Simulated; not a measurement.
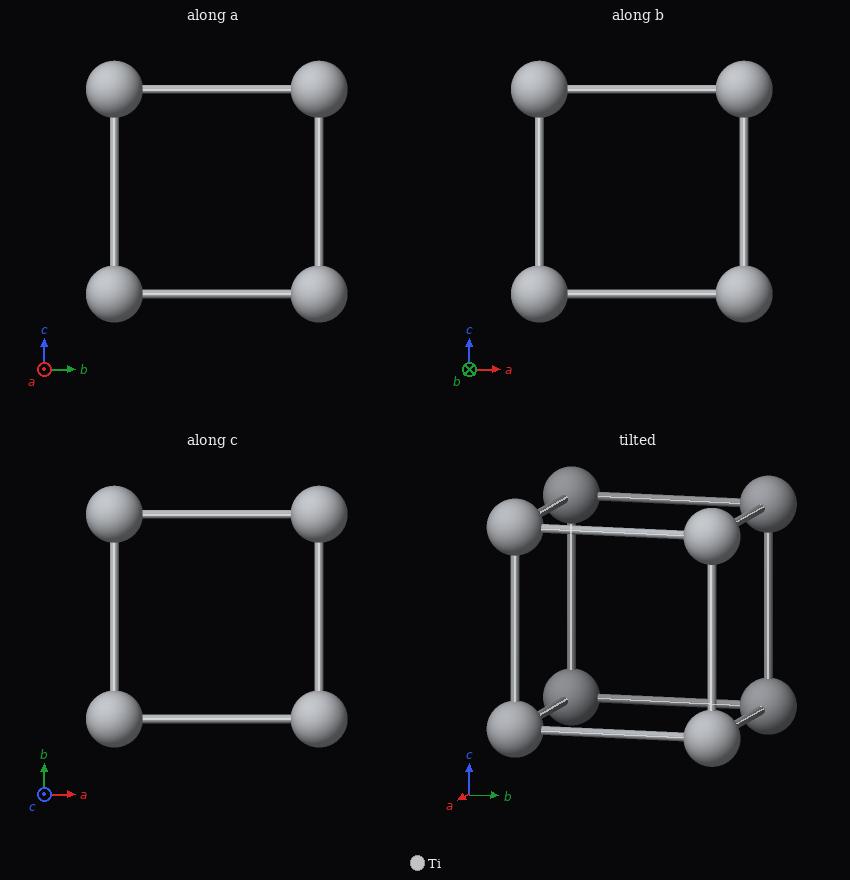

This ball-and-stick model is shown along the a axis, along the b axis, along the c axis and slightly off an axis. The outline marks the conventional unit cell.

Lattice parameters: a = 2.535 Å, b = 2.535 Å, c = 2.535 Å, α = 90.00°, β = 90.00°, γ = 90.00°.

### Put the structure into a table of Wyckoff sites.

Space group Pm-3m (No. 221).
| atom | site | x | y | z |
| --- | --- | --- | --- | --- |
| Ti | 1a | 0.0000 | 0.0000 | 0.0000 |

The model was built from a structure type filled with this element by a generator (whether the element takes this form wasn't checked). Earlier steps of the study may have refined or changed the cell and positions. A calculation with the program used it as input.

At this level of theory the cell isn't at rest (compressed, at 12 GPa), so its distances can differ from those at equilibrium, the more so the softer the solid.

Timing: a run of the PBE equation of state behind this took 2.6 s (wall time) on 2 threads of Arm Neoverse V2, with a peak memory of 0.26 GiB. The host was shared, so the time is rough. The program was a development build.
